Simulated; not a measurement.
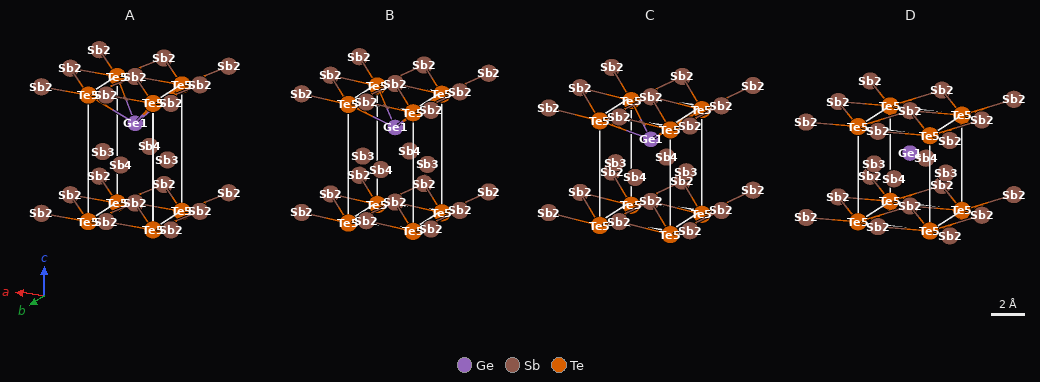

4 geometries from one relaxation of solid GeSb3Te (a generated structure, set up in P4mm) (coarse preliminary run), in shuffled order. A ball-and-stick model of the cell of the calculation, seen from a free direction.

Level of theory: DFT PBE, scalar-relativistic, plane waves, PAW. (plane-wave cutoff 420 eV; k-point mesh 4 × 4 × 4; occupations gaussian; smearing width 0.1 eV; no spin polarisation; cell and atoms relaxed; force threshold 0.04 eV/Å; at most 70 steps)

Q: Order the frames from highest to lowest energy.

A: D, C, B, A. They are steps 0, 3, 6, 16, at +367 meV per atom, +192 meV per atom, +51.8 meV per atom relative to the last. Over 13 accepted moves (16 points after the start) the energy falls by 367 meV per atom. The largest force component goes from 2.2 to 0.018 eV/Å. Pressure: 5.77 GPa at the start and −0.01 GPa at the end. The line search rejected the trial step at point 7 of the run, counted from 0. At 2 points the geometry stayed and the basis and grid were re-selected for the new cell (energy shift of 25.4 meV per atom at most each time). Ge1 moves most relative to the cell: 0.54 Å along +c. Largest moves by element: Ge 0.54 Å, Sb 0.21 Å, Te 0.06 Å. The volume changes by +7.9 %, with a = b 4.767 → 4.297 Å (−9.9 %), c 6.032 → 8.006 Å (+32.7 %). Among the contacts that change: Ge1–Sb3 2.576 → 2.971 Å, Sb2–Te5 3.431 → 3.156 Å, Ge1–Te5 3.939 → 3.697 Å. Among the angles between lasting bonds that change: Te5–Sb2–Te5 158.5° → 148.7°, Sb2–Te5–Sb2 158.5° → 148.7°, Te5–Sb2–Te5 88.0° → 85.8°. The space group stays P4mm (No. 99).

Timing: the PBE cell relaxation behind this (5 atoms in its input) needed 3.1 min on one thread of Intel Xeon at 2.7 GHz, with a peak memory of 0.46 GiB. Command: `dft run input.yaml --threads 1 --pin off --max-ram 2560MiB --backend cpu --events-out ev --progress --plain --runs-dir out`. The host was shared, and the program was a development build.
